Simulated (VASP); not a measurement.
# Geometry relaxation, with input and output: BAs (part 2 of 2)

Continued. System: BAs (Pm-3m, 2 atoms in the cell). Method: Kohn-Sham DFT of a periodic cell, revPBE, VASP PAW PBE potentials, recommended, no spin polarisation (VASP 6.6.1); cutoff 600 eV, 9×9×9 k-mesh, fermi-dirac of 0.05 eV. The structure was built on a prototype by a generator; it need not be a known phase. It belongs to a series of runs on one base structure; here: xc = revPBE.

Geometry of the input (Å; fractional positions):
```
2.9344  0.0000  0.0000
0.0000  2.9344  0.0000
0.0000  0.0000  2.9344
B  0.5000  0.5000  0.5000
As 0.0000  0.0000  0.0000
```

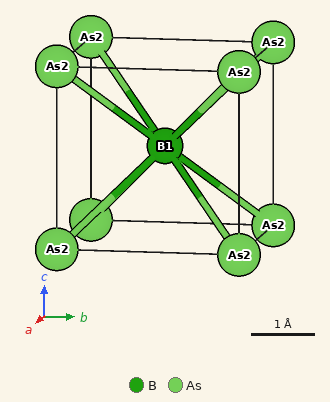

*The geometry at step 1 of the log (ball-and-stick view of the cell of the calculation, seen slightly off an axis; atoms are numbered from 1 in the order of the input).*

**Parts of OUTCAR, continued**
```
   IVDW    =     0    specifies the selected vdW correction
   LEPSILON=     F    determine dielectric tensor
   LRPA    =     F    only Hartree local field effects (RPA)
 conjugate gradient relaxation of ions
 non-spin polarized calculation
 RMM-DIIS sequential band-by-band and
  energy-cutoff  :      600.00
  volume of cell :       25.27
 maximum number of plane-waves:       861
 NGX is ok and might be reduce to    24
   NGX = 11   NGY = 11   NGZ = 11

--------------------------------------- Ionic step        1  -------------------------------------------

 number of electron       8.0000000 magnetization

 Free energy of the ion-electron system (eV)
  ---------------------------------------------------
  ext. energy  EPLUGINS =         0.00000000
  ---------------------------------------------------
  free energy    TOTEN  =        -7.81101758 eV

  energy without entropy =       -7.80128856  energy(sigma->0) =       -7.80615307

------------------------ aborting loop because EDIFF is reached ----------------------------------------

  FORCE on cell =-STRESS in cart. coord.  units (eV):
  Direction    XX          YY          ZZ          XY          YZ          ZX
  --------------------------------------------------------------------------------------
  -------------------------------------------------------------------------------------
  Total        0.2867145      0.2867145      0.2867145      0.0000000     -0.0000000      0.0000000
  in kB       18.1809112     18.1809112     18.1809112      0.0000000     -0.0000000      0.0000000
  external PRESSURE =      18.1809112 kB  Pullay stress =       0.0000000 kB

 VOLUME and BASIS-vectors are now :
 -----------------------------------------------------------------------------
  energy-cutoff  :      600.00
  volume of cell :       25.27
      direct lattice vectors                 reciprocal lattice vectors
     2.934370000  0.000000000  0.000000000     0.340788653  0.000000000  0.000000000
     0.000000000  2.934370000  0.000000000     0.000000000  0.340788653  0.000000000
     0.000000000  0.000000000  2.934370000     0.000000000  0.000000000  0.340788653

 POSITION                                       TOTAL-FORCE (eV/Angst)
 -----------------------------------------------------------------------------------
      1.46718      1.46718      1.46718         0.000000      0.000000      0.000000
      0.00000      0.00000      0.00000         0.000000      0.000000      0.000000
 -----------------------------------------------------------------------------------
    total drift:                                0.000000      0.000000     -0.000000

  FREE ENERGIE OF THE ION-ELECTRON SYSTEM (eV)
  ---------------------------------------------------
  free  energy   TOTEN  =        -7.8110175847 eV

  energy  without entropy=       -7.8012885571  energy(sigma->0) =       -7.80615307

--------------------------------------- Ionic step        2  -------------------------------------------

 number of electron       7.9999999 magnetization

------------------------ aborting loop because EDIFF is reached ----------------------------------------

  FORCE on cell =-STRESS in cart. coord.  units (eV):
  Direction    XX          YY          ZZ          XY          YZ          ZX
  --------------------------------------------------------------------------------------
  -------------------------------------------------------------------------------------
  Total       -0.0432415     -0.0432415     -0.0432415      0.0000000     -0.0000000     -0.0000000
  in kB       -2.6858823     -2.6858823     -2.6858823      0.0000000     -0.0000000     -0.0000000
  external PRESSURE =      -2.6858823 kB  Pullay stress =       0.0000000 kB

 VOLUME and BASIS-vectors are now :
 -----------------------------------------------------------------------------
  energy-cutoff  :      600.00
  volume of cell :       25.79
      direct lattice vectors                 reciprocal lattice vectors
     2.954663911  0.000000000  0.000000000     0.338447969 -0.000000000  0.000000000
     0.000000000  2.954663911  0.000000000    -0.000000000  0.338447969  0.000000000
    -0.000000000 -0.000000000  2.954663911    -0.000000000 -0.000000000  0.338447969

 POSITION                                       TOTAL-FORCE (eV/Angst)
 -----------------------------------------------------------------------------------
      1.47733      1.47733      1.47733         0.000000     -0.000000      0.000000
      0.00000      0.00000      0.00000        -0.000000      0.000000      0.000000
 -----------------------------------------------------------------------------------
    total drift:                                0.000000      0.000000     -0.000000

  FREE ENERGIE OF THE ION-ELECTRON SYSTEM (eV)
  ---------------------------------------------------
  free  energy   TOTEN  =        -7.8134935877 eV

  energy  without entropy=       -7.8033606646  energy(sigma->0) =       -7.80842713

--------------------------------------- Ionic step        3  -------------------------------------------

 number of electron       7.9999999 magnetization

 Free energy of the ion-electron system (eV)
  ---------------------------------------------------
  ext. energy  EPLUGINS =         0.00000000
  ---------------------------------------------------
  free energy    TOTEN  =        -7.81355615 eV

  energy without entropy =       -7.80346527  energy(sigma->0) =       -7.80851071

 E-fermi :   6.9223     XC(G=0): -11.3511     alpha+bet :-12.8905

 val. band max:        6.8795950906   @ k =   0.4444   0.4444   0.3333
 cond. band min:       6.9340607730   @ k =   0.4444   0.1111   0.1111
 fundamental gap:      0.0544656825
 Fermi energy:         6.9223115953

 k-point     1 :       0.0000    0.0000    0.0000
  band No.  band energies     occupation
      1      -8.5454      2.00000
      2       6.2266      2.00000
      3       6.2266      2.00000
      4       6.2266      2.00000
      5       6.6538      1.99073
      6      12.6717      0.00000
      7      12.6717      0.00000
      8      16.2451      0.00000

 k-point     2 :       0.1111    0.0000    0.0000
  band No.  band energies     occupation
      1      -8.3533      2.00000
      2       4.1414      2.00000
      3       6.4245      1.99991
      4       6.4245      1.99991
      5       7.7387      0.00000
      6      12.8688      0.00000
      7      14.0147      0.00000
      8      15.7425      0.00000

 k-point     3 :       0.2222    0.0000    0.0000
  band No.  band energies     occupation
      1      -7.7854      2.00000
      2       1.5626      2.00000
      3       7.0131      0.28012
      4       7.0131      0.28012
      5       8.4712      0.00000
      6      13.4563      0.00000
      7      14.3426      0.00000
      8      14.4091      0.00000

 k-point     4 :       0.3333    0.0000    0.0000
  band No.  band energies     occupation
      1      -6.8841      2.00000
      2      -0.7983      2.00000
      3       7.9757      0.00000
      4       7.9757      0.00000
      5       9.2450      0.00000
      6      12.6681      0.00000
      7      12.6681      0.00000
      8      13.0183      0.00000

 k-point     5 :       0.4444    0.0000    0.0000
  band No.  band energies     occupation
      1      -5.8760      2.00000
      2      -2.5596      2.00000
      3       9.2747      0.00000
      4       9.2747      0.00000
      5      10.1309      0.00000
      6      10.9018      0.00000
      7      10.9018      0.00000
      8      11.7594      0.00000

 [... the levels of 18 k-points are left out ...]

 k-point    24 :       0.4444    0.3333    0.1111
  band No.  band energies     occupation
      1      -4.0082      2.00000
      2      -0.6959      2.00000
      3       2.3093      2.00000
      4       4.4888      2.00000
      5       8.9475      0.00000
      6      10.3196      0.00000
      7      13.3139      0.00000
      8      13.7434      0.00000

 [... further k-points ...]

------------------------ aborting loop because EDIFF is reached ----------------------------------------

  FORCE on cell =-STRESS in cart. coord.  units (eV):
  Direction    XX          YY          ZZ          XY          YZ          ZX
  --------------------------------------------------------------------------------------
  -------------------------------------------------------------------------------------
  Total        0.0007679      0.0007679      0.0007679      0.0000000     -0.0000000      0.0000000
  in kB        0.0478328      0.0478328      0.0478328      0.0000000     -0.0000000      0.0000000
  external PRESSURE =       0.0478328 kB  Pullay stress =       0.0000000 kB

 VOLUME and BASIS-vectors are now :
 -----------------------------------------------------------------------------
  energy-cutoff  :      600.00
  volume of cell :       25.72
      direct lattice vectors                 reciprocal lattice vectors
     2.951900228  0.000000000  0.000000000     0.338764837 -0.000000000  0.000000000
     0.000000000  2.951900228  0.000000000    -0.000000000  0.338764837  0.000000000
    -0.000000000 -0.000000000  2.951900228    -0.000000000 -0.000000000  0.338764837

 POSITION                                       TOTAL-FORCE (eV/Angst)
 -----------------------------------------------------------------------------------
      1.47595      1.47595      1.47595        -0.000000     -0.000000      0.000000
      0.00000      0.00000      0.00000         0.000000      0.000000      0.000000
 -----------------------------------------------------------------------------------
    total drift:                                0.000000      0.000000     -0.000000

  FREE ENERGIE OF THE ION-ELECTRON SYSTEM (eV)
  ---------------------------------------------------
  free  energy   TOTEN  =        -7.8135561541 eV

  energy  without entropy=       -7.8034652690  energy(sigma->0) =       -7.80851071

 reached required accuracy - stopping structural energy minimisation
```

**CONTCAR**
```
BAs
   1.00000000000000
     2.9519002276785447    0.0000000000000000    0.0000000000000000
     0.0000000000000000    2.9519002276785447    0.0000000000000000
    -0.0000000000000000   -0.0000000000000000    2.9519002276785447
  B               As
     1     1
Direct
     0.5000000000000000    0.5000000000000000    0.5000000000000000
     0.0000000000000000    0.0000000000000000    0.0000000000000000

  0.00000000E+00  0.00000000E+00  0.00000000E+00
  0.00000000E+00  0.00000000E+00  0.00000000E+00
```

**Trajectory as extended XYZ (Å, eV, eV/Å), 3 frames, from step=0 to step=2**
```
2
Lattice="2.9344 0.0000 0.0000 0.0000 2.9344 0.0000 0.0000 0.0000 2.9344" Properties=species:S:1:pos:R:3:forces:R:3 step=0 energy=-7.81102
B     1.4672    1.4672    1.4672    0.0000   0.0000   0.0000
As    0.0000    0.0000    0.0000    0.0000   0.0000   0.0000
2
Lattice="2.9547 0.0000 0.0000 0.0000 2.9547 0.0000 -0.0000 -0.0000 2.9547" Properties=species:S:1:pos:R:3:forces:R:3 step=1 energy=-7.81349
B     1.4773    1.4773    1.4773    0.0000   0.0000   0.0000
As    0.0000    0.0000    0.0000    0.0000   0.0000   0.0000
2
Lattice="2.9519 0.0000 0.0000 0.0000 2.9519 0.0000 -0.0000 -0.0000 2.9519" Properties=species:S:1:pos:R:3:forces:R:3 step=2 energy=-7.81356
B     1.4760    1.4760    1.4760    0.0000   0.0000   0.0000
As    0.0000    0.0000    0.0000    0.0000   0.0000   0.0000
```

**Summary**

- outcome: converged
- space group (tolerance 0.01 Å): Pm-3m (221)
- electrons treated: 8
- free energy: −7.8136 eV
- Fermi energy: 6.922 eV
- gap on the k-point mesh: none (metallic)
- pressure: 0.00 GPa
- final volume: 25.72 Å³
- largest force (length of the vector) at the end: under 0.001 eV/Å
- final cell: a = 2.952 Å, b = 2.952 Å, c = 2.952 Å, α = 90.00°, β = 90.00°, γ = 90.00°
- hardware: 1 thread of Intel Xeon (Sapphire Rapids), 192 GiB of memory available, shared host
- wall time: 12 s (CPU time 7.6 s; the host was busy)
- peak memory: 0.14 GiB
